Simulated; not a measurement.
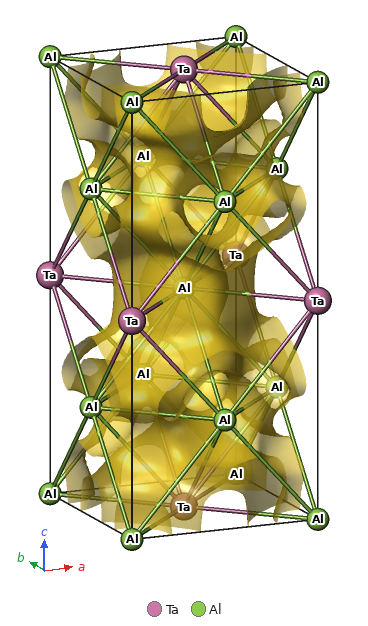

The picture shows: TaAl3. Isosurface of the ELF at 0.55 (yellow), seen slightly off an axis. Core shells and regions of very low density are left out. Sticks mark near contacts.

Space group I4/mmm; a structure generated by program, which may or may not match a known phase.

These are results of DFT PBE, spin-orbit coupling, plane waves, PAW, not measurements.

In a PAW calculation such maps are meaningful between the atoms, not at the nuclei.

Input file:

```
crystal:
  lattice:
    - [-1.9293349212, 1.9293349212, 4.2833665976]
    - [1.9293349212, -1.9293349212, 4.2833665976]
    - [1.9293349212, 1.9293349212, -4.2833665976]
  atoms:
    - { symbol: Ta, position: [0.5, 0.5, 0.0] }
    - { symbol: Al, position: [0.0, 0.0, 0.0] }
    - { symbol: Al, position: [0.75, 0.25, 0.5] }
    - { symbol: Al, position: [0.25, 0.75, 0.5] }
basis:
  ecutwfc: 420
kpoints:
  mp_grid: { grid: [16, 16, 16] }
  band_path:
    path:
      - [[0.0, 0.0, 0.0], [0.0, 0.0, 0.5], [0.25, 0.25, 0.25], [0.0, 0.5, 0.0], [0.0, 0.0, 0.0], [0.5, 0.5, -0.5], [0.30072064, 0.69927936, -0.30072064]]
      - [[-0.30072064, 0.30072064, 0.30072064], [0.0, 0.0, 0.0]]
      - [[0.0, 0.0, 0.5], [-0.10144129, 0.10144129, 0.5]]
      - [[0.5, 0.5, -0.10144129], [0.5, 0.5, -0.5]]
    npoints: 10
hamiltonian:
  xc: pbe
scf:
  occupations: { method: gaussian, width: 0.1 }
output:
  forces: true
  stress: true
  eigenvalues: true
  populations: true
  dos: { projected: true, de: 0.02 }
  bader: false
  write_density: true
  write_potential: true
  elf: true
  volumetric_format: npy
magnetization:
  noncollinear: true
  spin_orbit: true
```

Run with:

```sh
dft run input.yaml --threads 1 --pin off --max-ram 2560MiB --backend cpu --events-out ev --progress --plain --runs-dir out
```

Below, planes, directions and counts refer to the conventional cell (a = 3.86 Å, b = 3.86 Å, c = 8.57 Å, α = 90.00°, β = 90.00°, γ = 90.00°).

Q: Where are the electrons localised?

A: At this value the surface marks out one network that runs through the whole crystal, counted in one cell of 8 atoms. Any copies at cell faces, edges or corners count once. Along the contacts the grid gives the following. Ta–Al (2.73 Å): the ELF is about 0.40 at the midpoint. Al–Al (2.73 Å): the ELF peaks at about 0.65 between the atoms.

Q: Metal or insulator at this level of theory?

A: It has no gap at the Fermi level in this calculation.

The PBE single point with spin-orbit coupling behind this (4 atoms in its input) needed 87 s of wall time on one thread of Intel Xeon 6975P-C (Granite Rapids), with a peak memory of 1.3 GiB. The host was shared with other jobs. The program was a development build.
